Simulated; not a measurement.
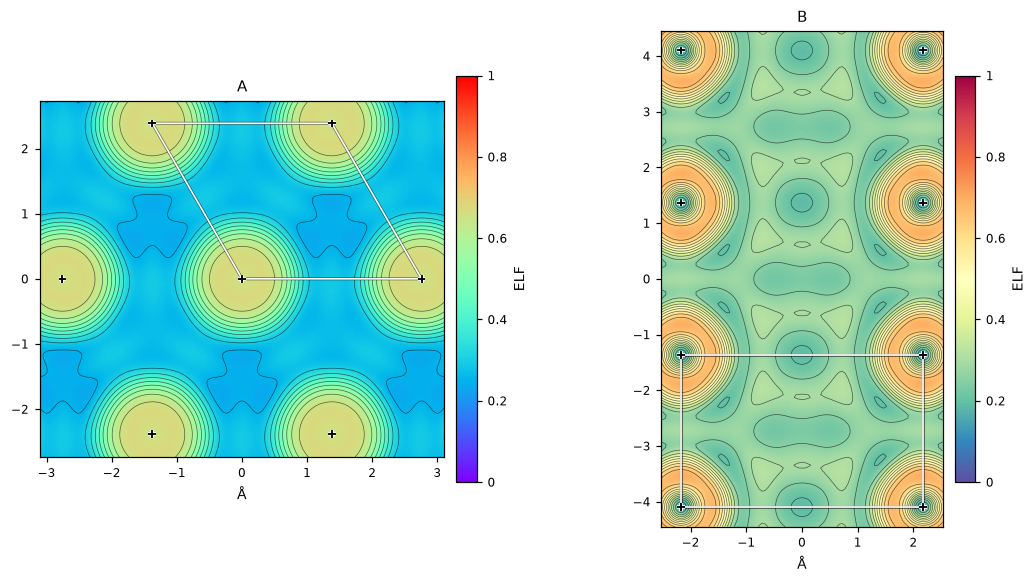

The electron localisation function of 2 systems, each on a plane through atoms (crosses mark nuclei in the plane).

All numbers below come from an electronic-structure code, DFT, r2SCAN, plane waves (500 eV) with PAW, scalar-relativistic.

System 1: Pt, the (001) plane of the conventional cell. Space group P6₃/mmc; set up as Pt, dhcp; a generated structure, not necessarily the stable one; a base cell at its own volume; the program warned that a starting moment wasn't kept; spin-polarised, but the moments vanished.

```xyz
4
Lattice="2.7563 0.0000 0.0000 -1.3781 2.3870 0.0000 0.0000 0.0000 9.3296" Properties=species:S:1:pos:R:3 pbc="T T T"
Pt    0.0000    0.0000    0.0000
Pt    0.0000    0.0000    4.6648
Pt    0.0000    1.5913    2.3324
Pt    1.3782    0.7957    6.9972
```

System 2: Ru, the (100) plane of the conventional cell. Space group P6/mmm; set up as Ru, omega (AlB2-type); a generated structure, not necessarily the stable one; changed on purpose from its base cell (volume × 1.08); computed pressure about −20 GPa in this cell; the program warned that a starting moment wasn't kept; spin-polarised, but the moments vanished.

Q: Which map belongs to which system?

A: Panel A is system 1, Pt: the plane holds Pt. Pt–Pt (2.76 Å): the ELF is about 0.30 at the midpoint: no shared electron pair shows on this line. Panel B is system 2, Ru: the plane holds Ru. Ru–Ru (2.73 Å): the ELF is about 0.30 at the midpoint: no localised pair shows between them.

Cost: of two timed runs behind this (r2SCAN equation of state; inputs of 3 to 4 atoms), the shorter took 57 s of wall time and the longer 74 s, on 2 threads of Arm Neoverse V2. Launch command: `dft run input.yaml --threads 2 --pin off --max-ram 6144MiB --backend cpu --events-out ev --progress --plain --runs-dir out`. The hosts were shared with other jobs. The program was a development build.
